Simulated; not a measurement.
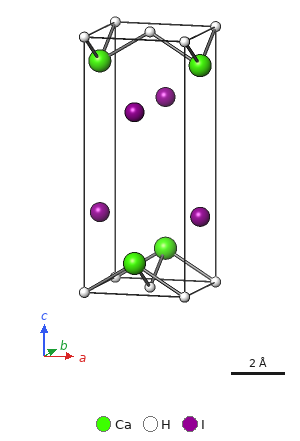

Phonons of crystalline CaHI (a generated structure), space group P4/nmm (No. 129), at the zone centre. Style: ball-and-stick. Shown: the cell of the calculation, slightly off an axis. Only the shorter bonds are drawn.

The calculation used DFT PBE, scalar-relativistic, plane waves, PAW.

Input
```yaml
crystal:
  lattice:
    - [4.0221566832, 0.0, 0.0]
    - [0.0, 4.0221566832, 0.0]
    - [0.0, 0.0, 9.894652615]
  atoms:
    - { symbol: Ca, position: [0.5, 0.0, 0.1228548095] }
    - { symbol: Ca, position: [0.0, 0.5, 0.8771451905] }
    - { symbol: H, position: [0.0, 0.0, 0.0] }
    - { symbol: H, position: [0.5, 0.5, 0.0] }
    - { symbol: I, position: [0.5, 0.0, 0.7150932076] }
    - { symbol: I, position: [0.0, 0.5, 0.2849067924] }
basis:
  ecutwfc: 420
kpoints:
  mp_grid: { grid: [6, 6, 4] }
hamiltonian:
  xc: pbe
scf:
  occupations: { method: fixed }
output:
  eigenvalues: true
phonons:
  method: dfpt
  dielectric: true
  rigid_motions: translations
  eigenvectors: true
  qmesh: [2, 2, 1]
  temperatures: { t_max: 1000, t_step: 100 }
  qpath:
    path:
      - [[0.0, 0.0, 0.0], [0.0, 0.5, 0.0], [0.5, 0.5, 0.0], [0.0, 0.0, 0.0], [0.0, 0.0, 0.5], [0.0, 0.5, 0.5], [0.5, 0.5, 0.5], [0.0, 0.0, 0.5]]
      - [[0.0, 0.5, 0.0], [0.0, 0.5, 0.5]]
      - [[0.5, 0.5, 0.0], [0.5, 0.5, 0.5]]
    npoints: 8
```

Launched with:
```bash
dft run input.yaml --threads 1 --pin off --max-ram 2560MiB --backend cpu --events-out ev --progress --plain --runs-dir out
```

Frequencies are those without the non-analytic (LO–TO) term.

Question: List the optical modes.

Answer: The calculation's cell holds 6 atoms, so there are 15 optical modes, in 10 levels. The optical modes span 3E_g + 2A₁g + 2E_u + 2A₂u + B₁g. No level is unstable.

| level | symmetry | frequency (cm⁻¹) | activity |
| --- | --- | --- | --- |
| 1 | E_g | 49 | Raman-active |
| 2 | A₁g | 61 | Raman-active |
| 3 | E_u | 111 | infrared-active |
| 4 | A₂u | 141 | infrared-active |
| 5 | E_g | 166 | Raman-active |
| 6 | A₁g | 202 | Raman-active |
| 7 | E_u | 761 | infrared-active |
| 8 | B₁g | 831 | Raman-active |
| 9 | E_g | 894 | Raman-active |
| 10 | A₂u | 958 | infrared-active |

The modes drawn as arrows (one member of each degenerate set), 6 of the levels:

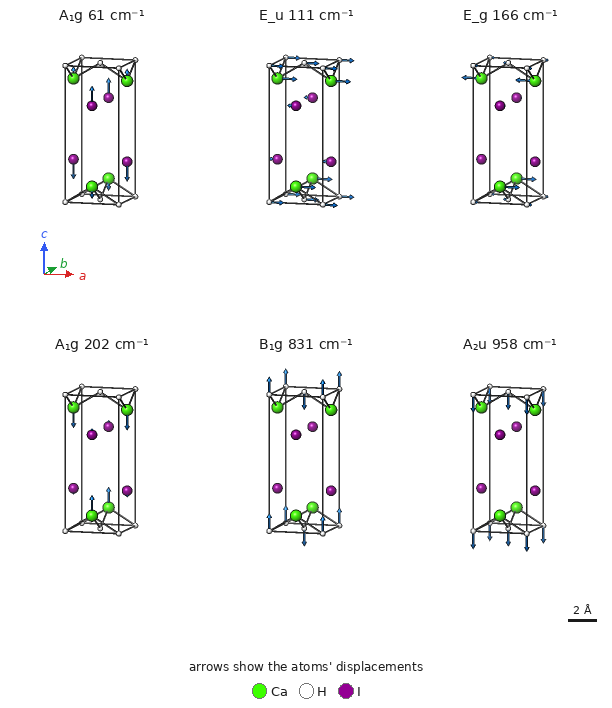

Cost: the PBE phonon run behind this needed 11 min of wall time on one thread of Arm Neoverse V2, with a peak memory of 1.5 GiB. The host was shared, so the time is rough. The program was a development build.
